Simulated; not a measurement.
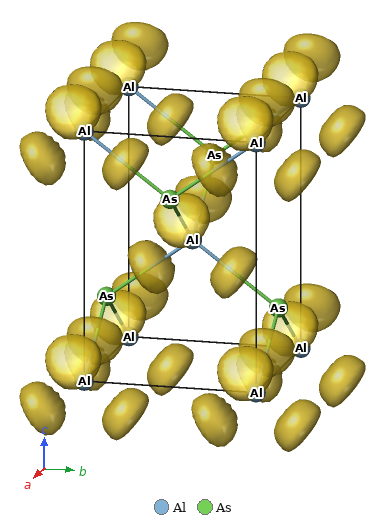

Figure. AlAs. Isosurface of the electron localisation function at 0.8 (yellow), seen slightly off an axis. Core shells and regions of very low density are left out. Sticks mark near contacts.

Space group I-4m2; started from the zincblende prototype, which need not be the ambient phase; changed on purpose from its base cell (uniaxial z strain +3.0%); computed pressure about −2 GPa in this cell.

Method: DFT, r2SCAN with spin-orbit coupling, plane waves, PAW.

In a PAW calculation such maps are meaningful between the atoms, not at the nuclei.

What do the ELF domains correspond to?

At this value the surface marks out eight regions between bonded Al–As atoms (shared pairs), counted in one cell of 4 atoms. Regions shared between cells count once.

Values along some short contacts:
Al–As (2.48 Å): the ELF peaks at about 0.95 between the atoms, as expected for a shared electron pair.

The run behind this (2 atoms in its input) took 7.7 s of wall time on one NVIDIA H100 GPU, with 2 threads of AMD EPYC 7R13 (Zen 3). The host was shared, so the time is rough. The program was a development build.
